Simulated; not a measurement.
System: CuI.

Computed with an electronic-structure code: relaxed lattice of one prototype by several density functionals, zero stress, symmetry kept, spin-unpolarised plane waves.

- prototype: rocksalt
- atoms in cell: 2
- periodic directions: 3

Describe the result: the volume per atom by functional. The cases: LDA; PBEsol; PBE; HSE06; r2SCAN.

The least value, 21.074 Å³, is that of LDA, and the largest, 23.978 Å³, that of HSE06. In rising order: LDA (21.074), PBEsol (21.871), r2SCAN (23.298), PBE (23.644), HSE06 (23.978), in Å³. The lattice constant a, in Å, is 5.524 for LDA, 5.593 for PBEsol, 5.740 for PBE, 5.767 for HSE06 and 5.712 for r2SCAN.

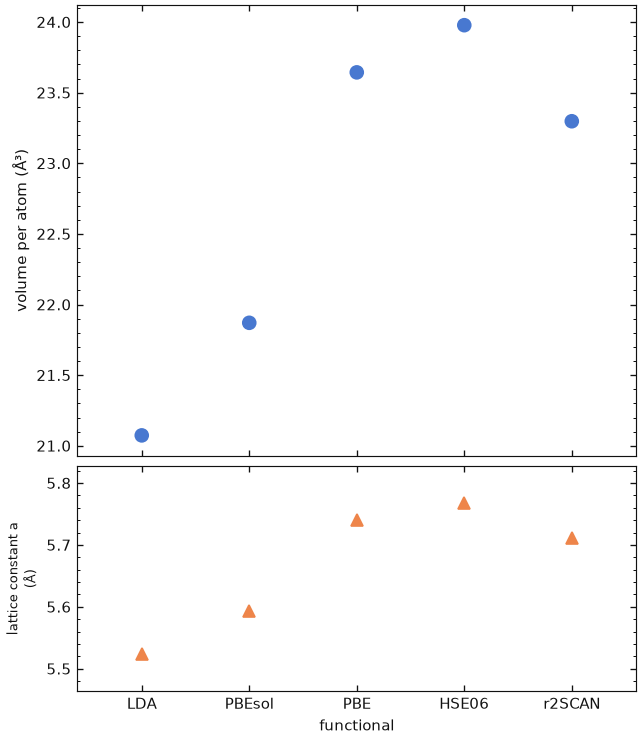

Timing: 5 timed runs behind this (inputs of 2 atoms) needed 3 to 77 s of wall time each (median 3 s), on 2 threads (processor not recorded). The program was a development build.
